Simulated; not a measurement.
SiP

Input

```
crystal:
  lattice:
    - [2.4790316731, 0.0, 0.0]
    - [0.0, 2.4790316731, 0.0]
    - [0.0, 0.0, 5.042139185]
  atoms:
    - { symbol: Si, position: [0.5, 0.5, 0.5] }
    - { symbol: P, position: [0.5, 0.5, 0.0] }
basis:
  ecutwfc: 420
kpoints:
  mp_grid: { grid: [22, 22, 12] }
hamiltonian:
  xc: pbe
scf:
  occupations: { method: gaussian, width: 0.1 }
output:
  forces: true
  stress: true
  eigenvalues: true
  write_density: true
  write_potential: true
  elf: true
  volumetric_format: npy
relax:
  adjacent_minimum: "off"
  f_tol: 0.01
  max_steps: 80
  cell: { stress_tol: 0.05 }
```

Run with:

```sh
dft run input.yaml --threads 1 --pin off --max-ram 2560MiB --backend cpu --events-out ev --progress --plain --runs-dir out
```

Below, planes, directions and counts refer to the conventional cell (a = 2.50 Å, b = 2.50 Å, c = 4.98 Å, α = 90.00°, β = 90.00°, γ = 90.00°).

The fields are those of the run's last geometry, not of the input's.

Space group P4/mmm; started from the random prototype, which need not be the ambient phase; computed without spin polarisation.

Computed with DFT PBE, scalar-relativistic, plane waves, PAW.

In a PAW calculation such maps are meaningful between the atoms, not at the nuclei.

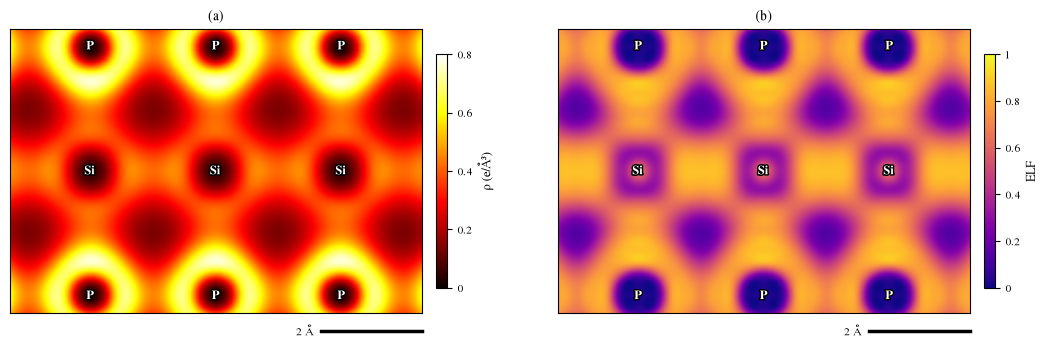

Figure 1. (a) valence pseudo-density; (b) ELF on the (100) plane of the conventional cell.

Read the bonding off the picture.

- The section cuts through Si and P sites.
- Si–P (2.49 Å): ρ is about 0.44 e/Å³ halfway; the ELF peaks at about 0.90 between the atoms.
- Si–Si (2.50 Å): ρ at the midpoint is about 0.42 e/Å³; the ELF peaks at about 0.85 between the atoms.
- Between the atoms the lowest density in this plane is 0.14 e/Å³.

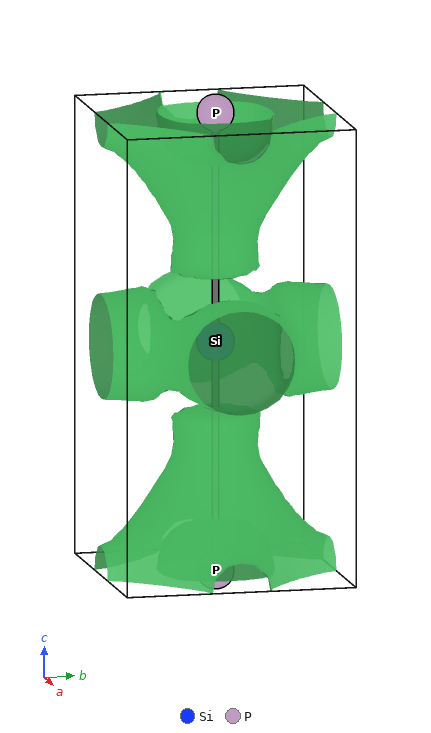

Figure 2. Isosurface of the electron localisation function at 0.65 (green), seen slightly off an axis. Core shells and regions of very low density are left out. Sticks mark near contacts.

Describe the localisation domains.

The surface consists of sheets that run through the cell in two directions, counted in one cell of 2 atoms. Any copies at cell faces, edges or corners count once.

Does the calculation make it a metal, or give it a gap?

It has no gap at the Fermi level at this level of theory.

The PBE cell relaxation behind this (2 atoms in its input) took 64 s (wall time) on one thread of Arm Neoverse V1, with a peak memory of 0.46 GiB. The host was shared, and the program was a development build.
